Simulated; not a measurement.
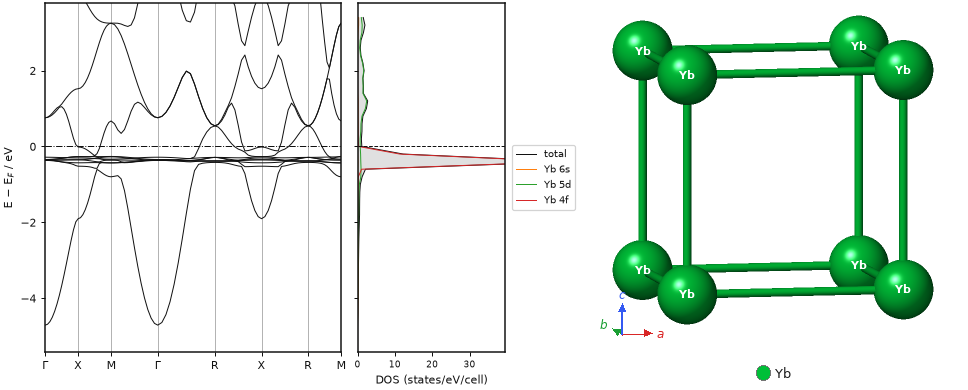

Band structure and density of states of Yb, space group Pm-3m, 1 atom in the cell, beside the structure. Method: DFT, PBE, all-electron LAPW, scalar-relativistic, no spin polarisation, 10×10×10 k mesh, Fermi-Dirac smearing of 0.05 eV. Energies are counted from the Fermi level. The path runs straight from each named point to the next. The partial curves are projected on atomic shells.

A metal: 2 bands cross the Fermi level along this path. The last band that the electron count would fill rises to 0.54 eV above the Fermi level at R, leaving holes there, and the next band dips to 0.24 eV below it between X and M, holding electrons: an overlap of 0.79 eV. At M the nearest levels lie 0.26 eV below and 0.67 eV above the Fermi level. 6 bands within 1.5 eV of the Fermi level are narrower than 0.3 eV along the path; they lie between −0.6 and −0.3 eV and signal localised states.

Spin-orbit coupling is left out, which matters for Yb.

The run behind this took 22 s of wall time on one thread of Arm Neoverse V1, with a peak memory of 0.31 GiB. Command: `dft run input.yaml --threads 1 --pin off --max-ram 2048MiB --backend cpu --events-out ev --progress --plain --runs-dir out`. The host was shared, and the program was a development build.
